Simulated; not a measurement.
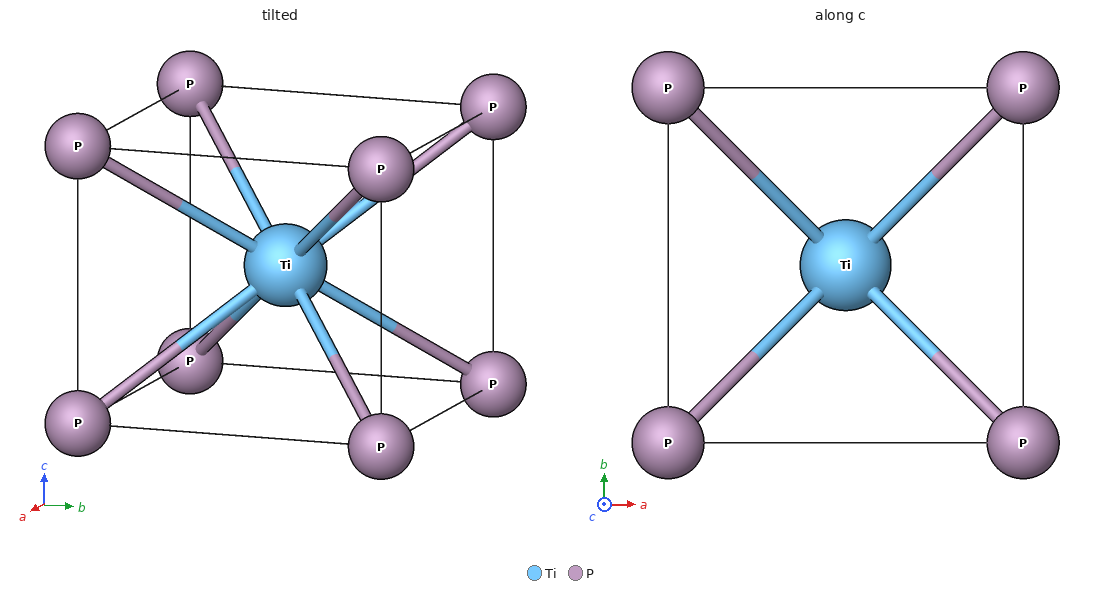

The crystal in a ball-and-stick representation, seen slightly off an axis and along the c axis. The conventional unit cell is drawn as a box. Cell: a = 3.20 Å, b = 3.20 Å, c = 2.81 Å, α = 90.00°, β = 90.00°, γ = 90.00°.

The structure comes from a structure type filled with these elements by a generator (whether the compound takes this form wasn't checked). Earlier steps of the study may have refined or changed the cell and positions. It went into a calculation with the program.

Caption:

The solid is TiP. The structure has P4/mmm (No. 123) symmetry and a primitive tetragonal lattice. Content of the cell: 1 Ti, 1 P (Z = 1). About every Ti there are eight P and two Ti (about 2.7 Å to P, 2.8 Å to Ti). The neighbours of P are eight Ti in a distorted cubic arrangement at about 2.7 Å. Some metal-metal contacts may not be counted. The bonds build a three-dimensional framework.

Results below were computed with DFT PBE, scalar-relativistic, plane waves, PAW; the settings were 420 eV cutoff, an 18×18×20 mesh of k-points, Gaussian smearing of 0.1 eV, no spin polarisation.

How large a gap does the method give, if there is one?

No gap: in this calculation bands cross the Fermi level.

How are the electrons shared out in a Bader analysis?

Ti +1.21 e; P -1.21 e.

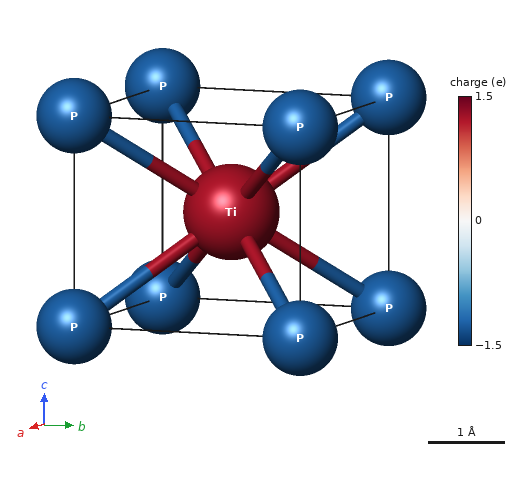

The atoms coloured by those charges. The run's cell of 2 atoms is drawn.

Can this geometry be taken as optimised?

Yes. All forces vanish to within 0.01 eV/Å. The pressure is 0.0 GPa, close to zero.

Timing: the PBE single point behind this (2 atoms in its input) took 35 s on one thread of Arm Neoverse V2, with a peak memory of 0.55 GiB. The command was `dft run input.yaml --threads 1 --pin off --max-ram 2560MiB --backend cpu --events-out ev --progress --plain --runs-dir out`. The host was shared with other jobs. The program was a development build.
